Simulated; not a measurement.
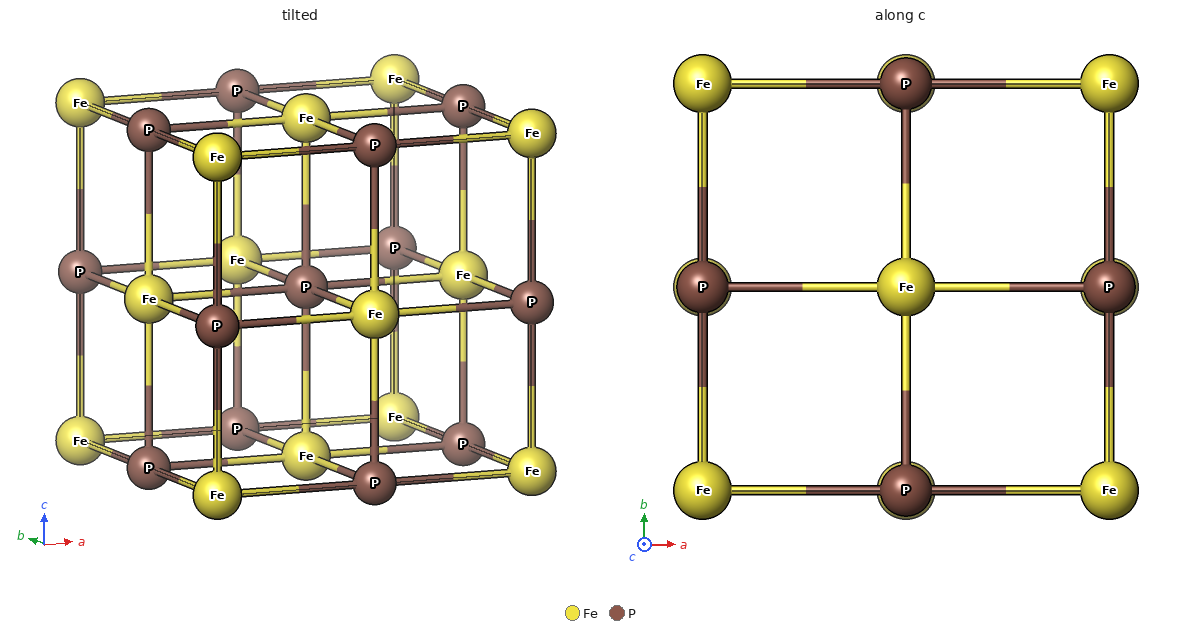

This ball-and-stick model is shown slightly off an axis and along the c axis. The parallelepiped is the conventional unit cell. Cell: a = 5.11 Å, b = 5.11 Å, c = 5.11 Å, α = 90.00°, β = 90.00°, γ = 90.00°.

Note that this is a generated cell, made by putting these elements into a known structure type (the compound may or may not exist in this form), and that it hasn't been relaxed. A calculation with the program used it as input.

Describe the arrangement of the atoms.

Answer. The formula is FeP. The atoms follow space group Fm-3m (No. 225); the Bravais lattice is face-centred cubic. Its structure type: rock salt (NaCl type). It has 8 atoms to the cell (4 Fe, 4 P). Fe is coordinated by six P in an octahedral arrangement at about 2.6 Å. Around each P lie six Fe in an octahedral arrangement at about 2.6 Å. The bonds build a three-dimensional framework.

Electronic-structure method: DFT, PAW plane waves, r2SCAN. Parameters: plane-wave cutoff 500 eV, k-points about 0.34 Å⁻¹ apart, Fermi-Dirac smearing of 0.038 eV, collinear spins.

Which atoms carry magnetic moments in this run, and how do they order?

Answer. The state reached is antiferromagnetic. Sizes: Fe 3.4 μB; net moment 0.0 μB in the run's cell of 4 atoms.

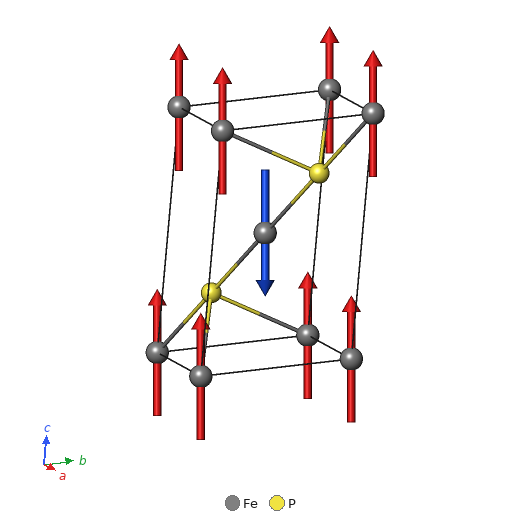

Site moments above 0.25 μB as arrows, small induced ones on non-metal atoms left out (red along the largest or up, blue against, purple across). The run's cell of 4 atoms is drawn in a reduced setting, so axes and origin can differ from the first picture.

What does the calculation say: metal or gapped?

Answer. No gap: in this calculation bands cross the Fermi level.

How are the electrons shared out in a Bader analysis?

Answer. Fe +0.97 e; P -0.97 e.

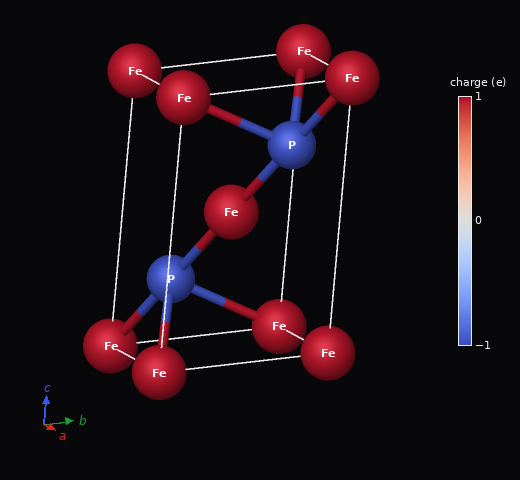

The atoms coloured by those charges. The run's cell of 4 atoms is drawn in a reduced setting, so axes and origin can differ from the first picture.

Is this the optimised geometry for these settings?

Answer. No. All forces vanish to within 0.01 eV/Å. The pressure is -9.7 GPa, so the cell would contract.

The run behind this (4 atoms in its input) took 79 s of wall time on one thread (processor not recorded). The program was a development build.
